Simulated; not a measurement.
**Run report: CuO, density-of-states calculation (part 2 of 3)**

The same run, continued: CuO (4 atoms in the cell); DFT with r2SCAN, PAW plane waves, spin-polarised; cutoff 500 eV, 7×7×5 k-mesh, Gaussian smearing of 0.0325 eV, collinear spins. The structure is a generated one, with these elements put on the sites of a known structure type; it need not be a known phase. It belongs to a series of runs on one base structure; here: another self-consistent electronic state.

Geometry of the input (Å; fractional positions):
```
2.2248  2.2248  0.0000
-2.2248  2.2248  0.0000
0.0000  0.0000  4.4495
Cu 0.0000  0.0000  0.0000
Cu 0.5000  0.5000  0.5000
O  0.5000  -0.0000  0.2500
O  -0.0000  0.5000  0.7500
```

The program's output, continued:
```
SCF iter   1: F=-14396.525508 eV  HF=-14396.284340 eV  |F-HF|=2.41e-1  |Δ(HF+E_count)|=         —  Δρ=8.84e-3 (↑8.84e-3 ↓8.81e-3)  dr2=3.08e-3  dr2_τ=4.71e-4  dr2_m=2.12e-2  M=0.000 μB ∫|m|=0.451 μB  β_m=0.30  ethr=5.94e-6  ⟨swp⟩=2.0  Hψ=11062  notcnv=0
preconditioner: auto → Kerker (q_TF=auto, 2.787 Å⁻¹)  [metal: Δε(μ)=0.019 eV  Ē_g=13.695 eV  σ=0.033 eV  W_gap=0.32  n_scr=14 (ndim 8)  ℏωp=32.6 eV  f_vac=0.067  D(μ)=5.48/eV (n_scr^D=90)]
spin=Collinear: Kerker preconditioning applied to the charge; magnetization (m = ρ↑ − ρ↓) channel mixes plain (no charge-response kernel on spin).
SCF iter   2: F=-14396.531303 eV  HF=-14396.466664 eV  |F-HF|=6.46e-2  |Δ(HF+E_count)|=   1.82e-1  Δρ=6.55e-3 (↑6.50e-3 ↓6.55e-3)  dr2=1.47e-3  dr2_τ=2.02e-3  dr2_m=1.18e-2  M=-0.001 μB ∫|m|=0.440 μB  β_m=0.30  ethr=5.94e-6  ⟨swp⟩=2.6  Hψ=4126  notcnv=0  κ⁻¹=1.0e0(r=1)
SCF iter   3: F=-14396.532885 eV  HF=-14396.504349 eV  |F-HF|=2.85e-2  |Δ(HF+E_count)|=   3.77e-2  Δρ=4.60e-3 (↑4.60e-3 ↓4.33e-3)  dr2=5.98e-4  dr2_τ=8.65e-4  dr2_m=6.59e-3  M=0.002 μB ∫|m|=0.431 μB  β_m=0.30  ethr=2.95e-6  ⟨swp⟩=2.0  Hψ=4080  notcnv=0  κ⁻¹=9.0e-1(r=2)
SCF iter   4: F=-14396.533611 eV  HF=-14396.520177 eV  |F-HF|=1.34e-2  |Δ(HF+E_count)|=   1.58e-2  Δρ=3.39e-3 (↑2.84e-3 ↓3.39e-3)  dr2=3.85e-4  dr2_τ=3.56e-4  dr2_m=3.83e-3  M=-0.003 μB ∫|m|=0.423 μB  β_m=0.30  ethr=1.20e-6  ⟨swp⟩=2.1  Hψ=4084  notcnv=0  κ⁻¹=3.2e-1(r=3)
SCF iter   5: F=-14396.534457 eV  HF=-14396.527236 eV  |F-HF|=7.22e-3  |Δ(HF+E_count)|=   7.06e-3  Δρ=2.46e-3 (↑2.43e-3 ↓2.46e-3)  dr2=5.93e-5  dr2_τ=1.81e-4  dr2_m=2.39e-3  M=-0.001 μB ∫|m|=0.415 μB  β_m=0.30  ethr=7.70e-7  ⟨swp⟩=2.0  Hψ=4080  notcnv=0  κ⁻¹=1.2e-3(r=4)
SCF iter   6: F=-14396.534799 eV  HF=-14396.531063 eV  |F-HF|=3.74e-3  |Δ(HF+E_count)|=   3.83e-3  Δρ=2.04e-3 (↑2.01e-3 ↓2.04e-3)  dr2=7.18e-5  dr2_τ=9.47e-5  dr2_m=1.64e-3  M=-0.001 μB ∫|m|=0.408 μB  β_m=0.30  ethr=1.19e-7  ⟨swp⟩=2.0  Hψ=3833  notcnv=0  κ⁻¹=7.2e-4(r=5)
SCF iter   7: F=-14396.535017 eV  HF=-14396.533043 eV  |F-HF|=1.97e-3  |Δ(HF+E_count)|=   1.98e-3  Δρ=1.76e-3 (↑1.74e-3 ↓1.76e-3)  dr2=9.37e-5  dr2_τ=5.10e-5  dr2_m=1.21e-3  M=-0.001 μB ∫|m|=0.400 μB  β_m=0.30  ethr=1.19e-7  ⟨swp⟩=2.0  Hψ=3795  notcnv=0  κ⁻¹=8.1e-6(r=6)
SCF iter   8: F=-14396.535135 eV  HF=-14396.534117 eV  |F-HF|=1.02e-3  |Δ(HF+E_count)|=   1.07e-3  Δρ=1.79e-3 (↑1.79e-3 ↓1.63e-3)  dr2=2.44e-4  dr2_τ=3.12e-5  dr2_m=1.04e-3  M=-0.001 μB ∫|m|=0.392 μB  β_m=0.30  ethr=1.19e-7  ⟨swp⟩=2.0  Hψ=3803  notcnv=0  κ⁻¹=2.7e-6(r=7)
SCF iter   9: F=-14396.535127 eV  HF=-14396.534886 eV  |F-HF|=2.41e-4  |Δ(HF+E_count)|=   7.69e-4  Δρ=1.85e-3 (↑1.85e-3 ↓1.72e-3)  dr2=5.36e-4  dr2_τ=2.41e-5  dr2_m=9.31e-4  M=-0.001 μB ∫|m|=0.384 μB  β_m=0.30  ethr=1.19e-7  ⟨swp⟩=2.0  Hψ=3724  notcnv=0  κ⁻¹=2.5e-6(r=8)
SCF iter  10: F=-14396.535171 eV  HF=-14396.535296 eV  |F-HF|=1.25e-4  |Δ(HF+E_count)|=   4.11e-4  Δρ=1.80e-3 (↑1.80e-3 ↓1.66e-3)  dr2=6.63e-4  dr2_τ=1.88e-5  dr2_m=7.93e-4  M=-0.000 μB ∫|m|=0.377 μB  β_m=0.30  ethr=1.19e-7  ⟨swp⟩=2.0  Hψ=2776  notcnv=0  κ⁻¹=2.3e-6(r=8)
SCF iter  11: F=-14396.535195 eV  HF=-14396.535614 eV  |F-HF|=4.19e-4  |Δ(HF+E_count)|=   3.18e-4  Δρ=1.82e-3 (↑1.82e-3 ↓1.67e-3)  dr2=8.10e-4  dr2_τ=1.76e-5  dr2_m=7.07e-4  M=-0.000 μB ∫|m|=0.370 μB  β_m=0.30  ethr=1.19e-7  ⟨swp⟩=2.3  Hψ=3420  notcnv=0  κ⁻¹=9.0e-7(r=8)
SCF iter  12: F=-14396.535051 eV  HF=-14396.535985 eV  |F-HF|=9.33e-4  |Δ(HF+E_count)|=   3.71e-4  Δρ=2.00e-3 (↑2.00e-3 ↓1.87e-3)  dr2=1.31e-3  dr2_τ=2.18e-5  dr2_m=6.71e-4  M=-0.000 μB ∫|m|=0.363 μB  β_m=0.30  ethr=1.19e-7  ⟨swp⟩=2.5  Hψ=3108  notcnv=0  κ⁻¹=1.1e-6(r=8)
SCF iter  13: F=-14396.534933 eV  HF=-14396.536252 eV  |F-HF|=1.32e-3  |Δ(HF+E_count)|=   2.68e-4  Δρ=2.13e-3 (↑2.13e-3 ↓1.98e-3)  dr2=1.70e-3  dr2_τ=2.55e-5  dr2_m=6.23e-4  M=0.000 μB ∫|m|=0.356 μB  β_m=0.30  ethr=1.19e-7  ⟨swp⟩=2.0  Hψ=3162  notcnv=0  κ⁻¹=1.3e-6(r=8)
SCF iter  14: F=-14396.535281 eV  HF=-14396.536069 eV  |F-HF|=7.88e-4  |Δ(HF+E_count)|=   1.83e-4  Δρ=1.74e-3 (↑1.74e-3 ↓1.62e-3)  dr2=1.03e-3  dr2_τ=1.69e-5  dr2_m=4.92e-4  M=0.000 μB ∫|m|=0.352 μB  β_m=0.30  ethr=1.19e-7  ⟨swp⟩=2.2  Hψ=2884  notcnv=0  κ⁻¹=1.4e-6(r=8)
SCF iter  15: F=-14396.535783 eV  HF=-14396.535703 eV  |F-HF|=8.03e-5  |Δ(HF+E_count)|=   3.66e-4  Δρ=8.36e-4 (↑8.09e-4 ↓8.36e-4)  dr2=1.05e-6  dr2_τ=4.05e-6  dr2_m=2.73e-4  M=-0.000 μB ∫|m|=0.350 μB  β_m=0.30  ethr=1.19e-7  ⟨swp⟩=2.0  Hψ=3679  notcnv=0
Mixer restart at iter 15: flushing history
spin-set hold released at iteration 15 (site moments' squared step at or under half its running peak, from the soft ceiling on): the magnetisation degrees of freedom join the quasi-Newton model from the next iteration; the mixer history was flushed
SCF iter  16: F=-14396.535817 eV  HF=-14396.535750 eV  |F-HF|=6.74e-5  |Δ(HF+E_count)|=   4.70e-5  Δρ=7.99e-4 (↑7.99e-4 ↓7.68e-4)  dr2=4.81e-7  dr2_τ=1.74e-6  dr2_m=2.48e-4  M=-0.000 μB ∫|m|=0.346 μB  β_m=0.30  ethr=2.10e-9  ⟨swp⟩=2.0  Hψ=3408  notcnv=0  κ⁻¹=1.0e0(r=1)
SCF iter  17: F=-14396.535890 eV  HF=-14396.535882 eV  |F-HF|=8.31e-6  |Δ(HF+E_count)|=   1.32e-4  Δρ=8.10e-4 (↑5.17e-4 ↓8.10e-4)  dr2=3.24e-5  dr2_τ=1.11e-6  dr2_m=1.77e-4  M=-0.002 μB ∫|m|=0.332 μB  β_m=0.32  ethr=9.63e-10  ⟨swp⟩=3.0  Hψ=4100  notcnv=0  κ⁻¹=8.4e-2(r=2)
SCF iter  18: F=-14396.536013 eV  HF=-14396.536019 eV  |F-HF|=5.72e-6  |Δ(HF+E_count)|=   1.38e-4  Δρ=6.22e-4 (↑6.22e-4 ↓3.37e-4)  dr2=3.43e-5  dr2_τ=7.02e-7  dr2_m=8.93e-5  M=-0.001 μB ∫|m|=0.309 μB  β_m=0.97  ethr=9.63e-10  ⟨swp⟩=3.0  Hψ=4274  notcnv=0  κ⁻¹=1.3e-2(r=3)
SCF iter  19: F=-14396.536144 eV  HF=-14396.536132 eV  |F-HF|=1.13e-5  |Δ(HF+E_count)|=   1.13e-4  Δρ=1.64e-4 (↑1.64e-4 ↓1.32e-4)  dr2=8.10e-6  dr2_τ=1.94e-7  dr2_m=3.76e-6  M=-0.002 μB ∫|m|=0.269 μB  β_m=1.20  ethr=9.63e-10  ⟨swp⟩=3.0  Hψ=4610  notcnv=0  κ⁻¹=1.1e-2(r=4)
SCF iter  20: F=-14396.536152 eV  HF=-14396.536141 eV  |F-HF|=1.17e-5  |Δ(HF+E_count)|=   8.15e-6  Δρ=8.11e-5 (↑8.11e-5 ↓7.83e-5)  dr2=4.27e-6  dr2_τ=4.24e-8  dr2_m=4.65e-7  M=-0.003 μB ∫|m|=0.262 μB  β_m=1.20  ethr=9.63e-10  ⟨swp⟩=2.0  Hψ=3412  notcnv=0  κ⁻¹=4.7e-3(r=5)
SCF iter  21: F=-14396.536157 eV  HF=-14396.536150 eV  |F-HF|=7.09e-6  |Δ(HF+E_count)|=   9.18e-6  Δρ=4.28e-5 (↑1.95e-5 ↓4.28e-5)  dr2=7.72e-7  dr2_τ=6.46e-9  dr2_m=2.57e-7  M=-0.004 μB ∫|m|=0.260 μB  β_m=1.20  ethr=9.63e-10  ⟨swp⟩=2.0  Hψ=3380  notcnv=0  κ⁻¹=1.3e-3(r=6)
SCF iter  22: F=-14396.536159 eV  HF=-14396.536155 eV  |F-HF|=3.95e-6  |Δ(HF+E_count)|=   5.61e-6  Δρ=5.42e-5 (↑3.38e-5 ↓5.42e-5)  dr2=5.81e-7  dr2_τ=8.62e-9  dr2_m=6.19e-7  M=-0.006 μB ∫|m|=0.258 μB  β_m=1.20  ethr=9.63e-10  ⟨swp⟩=2.0  Hψ=3406  notcnv=0  κ⁻¹=3.1e-4(r=7)
SCF iter  23: F=-14396.536160 eV  HF=-14396.536156 eV  |F-HF|=3.76e-6  |Δ(HF+E_count)|=   8.33e-7  Δρ=5.30e-5 (↑3.43e-5 ↓5.30e-5)  dr2=5.50e-7  dr2_τ=8.56e-9  dr2_m=6.16e-7  M=-0.006 μB ∫|m|=0.257 μB  β_m=1.20  ethr=9.63e-10  ⟨swp⟩=1.0  Hψ=1920  notcnv=0  κ⁻¹=1.7e-6(r=8)
SCF iter  24: F=-14396.536161 eV  HF=-14396.536158 eV  |F-HF|=3.73e-6  |Δ(HF+E_count)|=   1.44e-6  Δρ=5.19e-5 (↑3.70e-5 ↓5.19e-5)  dr2=4.84e-7  dr2_τ=9.19e-9  dr2_m=6.64e-7  M=-0.007 μB ∫|m|=0.256 μB  β_m=1.20  ethr=9.63e-10  ⟨swp⟩=2.0  Hψ=2806  notcnv=0  κ⁻¹=8.2e-7(r=8)
SCF iter  25: F=-14396.536162 eV  HF=-14396.536160 eV  |F-HF|=2.08e-6  |Δ(HF+E_count)|=   2.07e-6  Δρ=2.93e-5 (↑2.70e-5 ↓2.93e-5)  dr2=1.68e-7  dr2_τ=4.45e-9  dr2_m=2.62e-7  M=-0.004 μB ∫|m|=0.250 μB  β_m=1.20  ethr=9.63e-10  ⟨swp⟩=2.0  Hψ=3412  notcnv=0  κ⁻¹=6.3e-7(r=8)
SCF iter  26: F=-14396.536161 eV  HF=-14396.536160 eV  |F-HF|=1.22e-6  |Δ(HF+E_count)|=   9.35e-8  Δρ=1.40e-5 (↑1.40e-5 ↓1.15e-5)  dr2=6.28e-8  dr2_τ=1.87e-9  dr2_m=4.25e-8  M=-0.002 μB ∫|m|=0.244 μB  β_m=1.20  ethr=2.00e-10  ⟨swp⟩=6.0  Hψ=11434  notcnv=0  κ⁻¹=1.0e-6(r=8)
SCF iter  27: F=-14396.536161 eV  HF=-14396.536161 eV  |F-HF|=5.21e-7  |Δ(HF+E_count)|=   9.74e-7  Δρ=7.76e-6 (↑6.23e-6 ↓7.76e-6)  dr2=3.09e-8  dr2_τ=5.03e-10  dr2_m=9.41e-9  M=-0.000 μB ∫|m|=0.245 μB  β_m=1.20  ethr=1.26e-10  ⟨swp⟩=8.1  Hψ=11948  notcnv=0  κ⁻¹=1.1e-5(r=8)
SCF iter  28: F=-14396.536162 eV  HF=-14396.536162 eV  |F-HF|=1.32e-7  |Δ(HF+E_count)|=   7.33e-7  Δρ=5.66e-6 (↑5.66e-6 ↓4.56e-6)  dr2=6.55e-9  dr2_τ=2.11e-10  dr2_m=7.47e-9  M=-0.001 μB ∫|m|=0.245 μB  β_m=1.20  ethr=6.17e-11  ⟨swp⟩=8.0  Hψ=11571  notcnv=0  κ⁻¹=4.0e-5(r=8)
iter 29 did not close the SCF: its close was put off for a magnetic moment that had not settled (scf_convergence_deferred on its scf_iter line)
SCF iter  29: F=-14396.536162 eV  HF=-14396.536162 eV  |F-HF|=2.85e-8  |Δ(HF+E_count)|=   1.48e-7  Δρ=2.90e-6 (↑2.52e-6 ↓2.90e-6)  dr2=1.96e-9  dr2_τ=6.92e-11  dr2_m=1.84e-9  M=-0.000 μB ∫|m|=0.246 μB  β_m=1.20  ethr=1.31e-11  ⟨swp⟩=6.6  Hψ=9873  notcnv=0  κ⁻¹=2.0e-4(r=8)
iter 30 did not close the SCF: its close was put off for a magnetic moment that had not settled (scf_convergence_deferred on its scf_iter line)
SCF iter  30: F=-14396.536162 eV  HF=-14396.536162 eV  |F-HF|=2.12e-8  |Δ(HF+E_count)|=   3.63e-9  Δρ=1.90e-6 (↑1.80e-6 ↓1.90e-6)  dr2=8.82e-10  dr2_τ=2.42e-11  dr2_m=8.97e-10  M=-0.000 μB ∫|m|=0.246 μB  β_m=1.20  ethr=3.93e-12  ⟨swp⟩=4.0  Hψ=9569  notcnv=0  κ⁻¹=2.1e-4(r=8)
iter 31 did not close the SCF: its close was put off for a magnetic moment that had not settled (scf_convergence_deferred on its scf_iter line)
SCF iter  31: F=-14396.536162 eV  HF=-14396.536162 eV  |F-HF|=4.13e-9  |Δ(HF+E_count)|=   5.04e-8  Δρ=1.80e-6 (↑1.80e-6 ↓1.03e-6)  dr2=1.55e-9  dr2_τ=1.37e-11  dr2_m=2.45e-10  M=-0.000 μB ∫|m|=0.246 μB  β_m=0.56  ethr=1.76e-12  ⟨swp⟩=4.0  Hψ=10333  notcnv=0  κ⁻¹=2.3e-4(r=8)
SCF iter  32: F=-14396.536162 eV  HF=-14396.536162 eV  |F-HF|=1.86e-10  |Δ(HF+E_count)|=   1.16e-8  Δρ=1.50e-6 (↑1.50e-6 ↓6.62e-7)  dr2=1.26e-9  dr2_τ=6.04e-12  dr2_m=1.44e-10  M=0.000 μB ∫|m|=0.246 μB  ethr=1.76e-12  ⟨swp⟩=4.0  Hψ=9463  notcnv=0
SCF 1 converged in 32 iterations: F = -14396.536162 eV  dr2 = 1.26e-9
  greatest PAW one-centre occupation: 1.000 electrons in one spin orbital (limit 2), on the Cu atom at site 1 (counted from 0), in its partial waves of l = 0
```

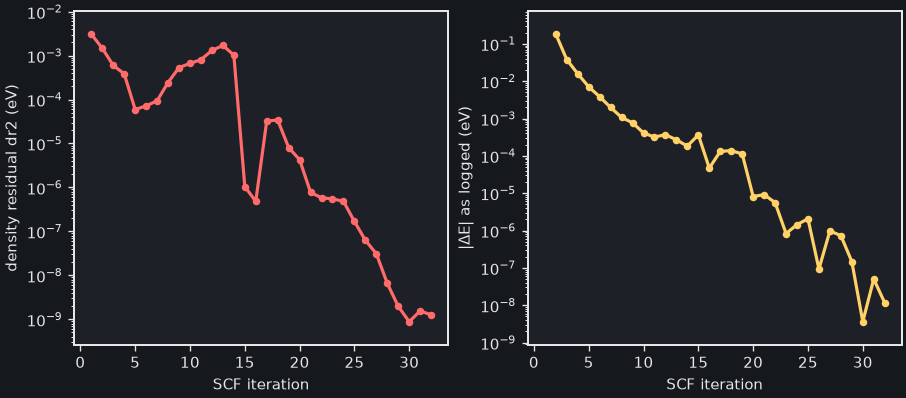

Convergence of the self-consistent field: density residual dr2 and size of the energy change against the SCF iteration. The residual falls unevenly and jumps up by a factor of two or more 3 times on the way down.

```
this state was not tested for a lower state beside it, because the mixer in use, unlike msr1, does not test its closes by its own steps (another_mixer; see scf.mixing.algorithm and scf.lower_state_search)
SCF converged after 32 iterations
Magnetization: 0.0000 μB (25.0000 up, 25.0000 down)
Absolute magnetization: 0.2498 μB (∫|ρ↑−ρ↓|, with the PAW one-centre terms)
Spin contamination: 0.0469 ħ² per cell (⟨S²⟩ above its minimum at these occupations)
Per-site moments (μB) at R_I (Å): [(0.09271880968870629, 0.7947676632901016), (-0.0927145262239536, 0.7947676632901016), (9.687896122542168e-7, 0.7947676632901016), (9.687896122466947e-7, 0.7947676632901016)]
Free energy (F): -14396.536162 eV
Harris-Foulkes:  -14396.536162 eV  (|F-HF|=1.86e-10)
Internal energy: -14396.533888 eV  (E = F + TS)
E sigma→0 (E₀):  -14396.535025 eV
Entropy (-TS):   -0.002273 eV (-0.568 meV/atom)
Fermi energy:    10.305791 eV
```

The run behind this (4 atoms in its input) needed 1.8 min (wall time) on one thread (processor not recorded). The program was a development build.
